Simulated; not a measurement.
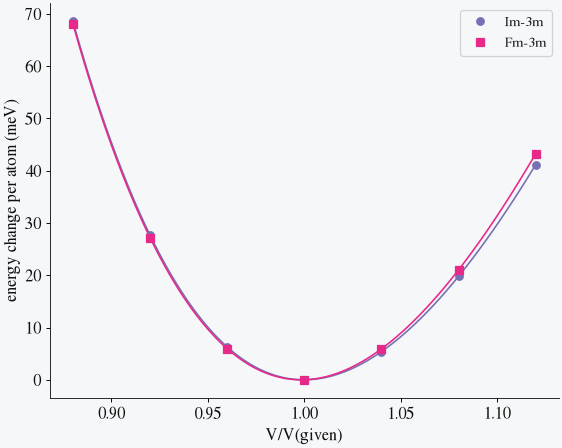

The figure shows the energy change per atom against V/V(given), with one curve for each structure, for Tl. Each energy curve has its own zero, so the curves don't rank the structures.

How it was computed, with an electronic-structure code: plane-wave DFT, scalar-relativistic PAW made under PBE with cores redone for the functional, no dispersion; the given relaxed cell is scaled uniformly, energy at zero smearing counts from the unscaled cell, pressure at the given Fermi-Dirac smearing is positive in compression. Level: LDA, no spin polarisation.

```json
{"setting": "wave cutoff", "value": "420 eV"}
{"setting": "smearing width", "value": "0.1 eV"}
{"setting": "k mesh", "value": "13×13×13"}
```

V(given) differs: Im-3m 27.27 Å³/atom, Fm-3m 27.12 Å³/atom.

**Order the curves by fitted bulk modulus, smallest first.**

Im-3m 42.7, Fm-3m 43.9 GPa.

Time and hardware: 14 timed runs behind this needed 0.46 to 1.1 s of wall time each (median 0.75 s), on 2 threads of Arm Neoverse V1 or Intel Xeon 6975P-C (Granite Rapids). The hosts were shared, and the program was a development build.
